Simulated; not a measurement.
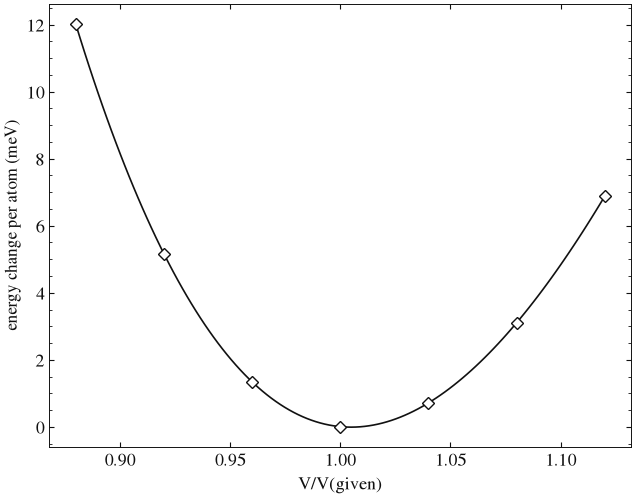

The plot gives the computed energy change per atom against V/V(given).

Calculation: plane-wave DFT, scalar-relativistic PAW made under PBE with cores redone for the functional, no dispersion; the given relaxed cell is scaled uniformly, energy at zero smearing counts from the unscaled cell, pressure at the given Fermi-Dirac smearing is positive in compression. Level: BLYP, no spin polarisation.

For which of these solids was it computed?
A. Be, P6/mmm (No. 191), 8.1 Å³/atom
B. Cs, P6_3/mmc (No. 194), 124.8 Å³/atom
C. Mo, P6_3/mmc (No. 194), 16.7 Å³/atom

Answer. B, Cs: energy change per atom from 0.00 meV to 12.02 meV, V0 125.4 Å³/atom, B0 1.6 GPa. The others give: Be, energy change per atom from 0.00 meV to 49.18 meV, V0 8.106 Å³/atom, B0 112 GPa; Mo, energy change per atom from 0 meV to 199 meV, V0 16.72 Å³/atom, B0 215 GPa.

Time and hardware: 21 timed runs behind this (BLYP equation of state; inputs of 3 to 4 atoms) took 0.5 to 29 s of wall time each (median 4.6 s), on 2 threads of Arm Neoverse V1 or Intel Xeon 6975P-C (Granite Rapids), where recorded. Some hosts were shared with other jobs. The program was a development build.
